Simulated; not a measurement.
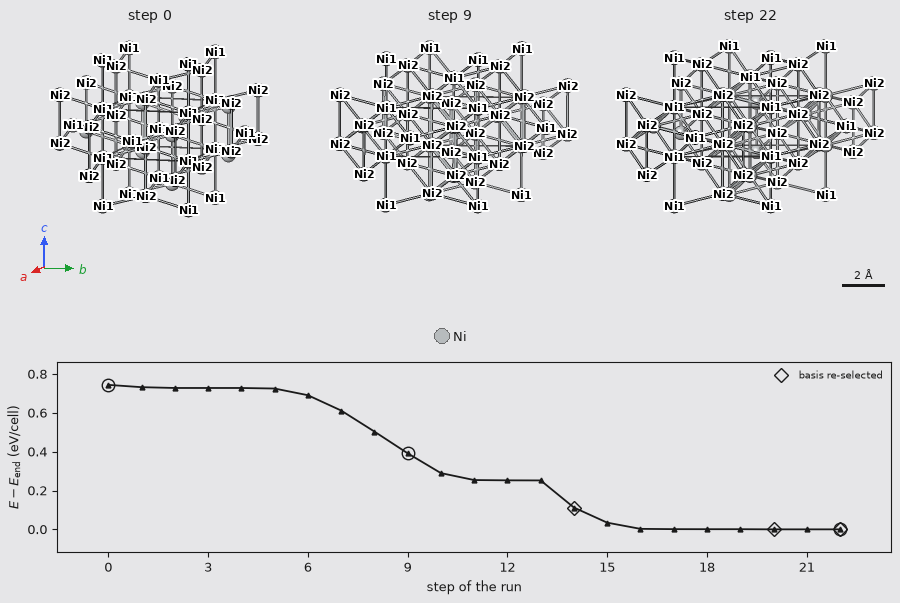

Frames of a relaxation of solid Ni (a generated structure, set up in I4_1/amd), marked on the history of the run. Style: ball-and-stick. Shown: the conventional cell (2 times the calculation's cell), slightly off an axis. Lengths and directions refer to the drawn axes.

Phase: beta-Sn type.

The calculation used an electronic-structure code, DFT, PBE, plane waves (420 eV) with PAW, scalar-relativistic.

Input
```yaml
crystal:
  lattice:
    - [-2.1910720922, 2.1910720922, 1.1963253623]
    - [2.1910720922, -2.1910720922, 1.1963253623]
    - [2.1910720922, 2.1910720922, -1.1963253623]
  atoms:
    - { symbol: Ni, position: [0.0, 0.0, 0.0] }
    - { symbol: Ni, position: [0.75, 0.25, 0.5] }
hamiltonian:
  xc: pbe
  pseudopotentials:
    kind: paw
    paw:
      Ni: "pseudopotentials/Ni.paw"
basis:
  ecutwfc: 420
  fft_grid_basis: typed
kpoints:
  mp_grid: { grid: [15, 15, 10], shift: [0, 0, 0] }
magnetization:
  spin_polarized: false
scf:
  occupations: { method: fermi_dirac, width: 0.1 }
relax:
  max_steps: 60
  f_tol: 0.01
  cell: {}
```

Launched with:
```bash
dft run input.yaml --threads 1 --pin off --max-ram 3584MiB --backend cpu --events-out ev --progress --plain --runs-dir out
```

Question: What happens along the run?

Answer: Over 19 accepted moves (22 points after the start) the energy falls by 0.744 eV per cell of the calculation. The largest force component goes from 0.00064 to under 0.0001 eV/Å. The pressure goes from 6.29 to −0.01 GPa. At 3 points the geometry stayed and the basis and grid were re-selected for the new cell (energy shift of 0.140 eV per cell of the calculation at most each time). The atoms keep their places relative to the cell (all moves are under 0.005 Å). Cell: a = b 4.382 → 4.699 Å (+7.2 %), c 2.393 → 2.434 Å (+1.7 %), γ 90.0° → 125.0°. Volume −4.2 %. Near-neighbour distances that change, for instance: Ni1–Ni1 3.322 → 2.489 Å, Ni1–Ni2 2.271 → 2.427 Å, Ni1–Ni1 (another image) 2.393 → 2.434 Å. New near contacts form: Ni1–Ni1 (3.32 → 2.49 Å), Ni2–Ni2 (3.32 → 2.49 Å). Bond angles that change, for instance: Ni2–Ni1–Ni2 94.0° → 126.9°, Ni2–Ni1–Ni2 94.0° → 61.7°. The space group (tolerance 0.01 Å) goes from I4_1/amd (No. 141) to Fddd (No. 70). Energy changes below include the shifts from bases selected anew. From step 0 to 9: volume −0.6 %, energy −0.352 eV per cell of the calculation. From step 9 to 22: volume −3.6 %, energy −0.392 eV per cell of the calculation.

```tsv
step	E − E(0), meV/atom	largest force component, eV/Å	pressure, GPa	volume, Å³/atom	note
0	0.00	0.0006	6.29	11.487	
1	-5.94	0.0004	3.08	11.686	
2	-8.01	0.0002	0.18	11.885	
3	-8.02	0.0001	-0.01	11.898	
4	-8.04	0.0002	-0.07	11.903	
5	-9.43	0.0022	-0.47	11.927	
6	-26.59	0.0122	-1.95	11.961	
7	-66.00	0.0204	-2.09	11.798	
8	-120.13	0.0137	-0.62	11.479	
9	-176.08	0.0001	-5.19	11.418	
10	-227.13	0.0005	-1.45	10.944	
11	-245.05	0.0016	-2.36	10.742	
12	-245.80	0.0025	1.18	10.624	
13	-246.02	0.0019	-0.01	10.654	
14	-315.83	0.0018	8.57	10.654	same geometry, new basis
15	-354.76	0.3135	4.83	10.775	
16	-370.73	0.0390	1.80	10.903	
17	-371.47	0.0028	-0.70	11.040	
18	-371.60	0.0009	0.02	10.999	
19	-371.60	0.0006	-0.01	11.000	
20	-371.99	0.0006	0.11	11.000	same geometry, new basis
21	-371.99	0.0000	-0.01	11.007	
22	-372.00	0.0000	-0.01	11.007	same geometry, new basis
```

Time and hardware: the PBE relaxation behind this (2 atoms in its input) took 7.8 min on one thread of Intel Xeon Platinum 8259CL (Skylake/Cascade Lake). The host was shared with other jobs. The program was a development build.
